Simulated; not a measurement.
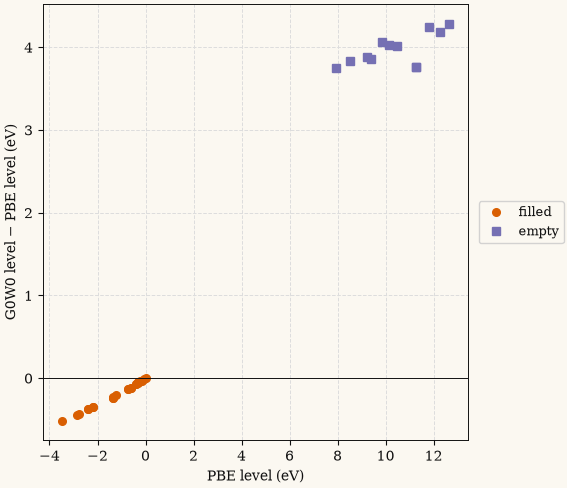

Change of each level from PBE to G0W0 against its PBE energy, both sets counted from their own valence top. Levels over 8 eV under the top or 5 eV above the conduction bottom aren't drawn.

System: CsCl-type LiF, space group Pm-3m (No. 221), 2 atoms in the cell, relaxed with r2SCAN; cubic a = 2.516 Å. Starting point: PBE, built-in PAW set, no spin polarisation, no spin-orbit coupling, 6×6×6 k mesh, 420 eV cutoff, fixed occupations. Many-body step: G0W0 with empty bands 47, screening cutoff 120 eV and frequency treatment contour deformation.

What does G0W0 do to the gap?

Over the k points that were corrected, the smallest gap goes from 7.94 eV in PBE (M to Γ) to 11.68 eV in G0W0 (M to Γ), a change of +3.74 eV (+47 %).

Is the valence band stretched or squeezed?

Down to 3.5 eV under the top, the filled levels drop by about 0.15 eV more for each eV of depth, so the valence band is stretched by about 15 %.

Is the correction a rigid shift of the empty levels?

Counted from the valence top, the lowest empty level moves by +3.74 eV at Γ, +3.86 eV at X and +3.68 eV at M; over the 12 points that were corrected the shifts run from +3.68 to +4.28 eV: a spread of 0.60 eV on a mean of 3.97 eV, so one scissor shift doesn't describe this level. Only two empty levels a point were corrected, so a higher one could drop under them. The top filled level also moves against the valence top, by −0.37 eV at R.

| k point | PBE direct gap (eV) | G0W0 direct gap (eV) |
| --- | --- | --- |
| Γ | 8.66 | 12.54 |
| X | 9.70 | 13.61 |
| M | 13.69 | 17.36 |

The k mesh is thin for GW. The usual form of LiF is rocksalt. Bands, cutoffs and mesh are finite, so these values aren't at the basis limit.

The run behind this (2 atoms in its input) needed 18 s of wall time on 2 threads of Intel Xeon at 2.5 GHz (Skylake/Cascade Lake), with a peak memory of 0.29 GiB. The command was `dft run input.yaml --threads 2 --pin off --max-ram 2211MiB --backend cpu --events-out ev --progress --plain --runs-dir out`. The host was shared, and the program was a development build.
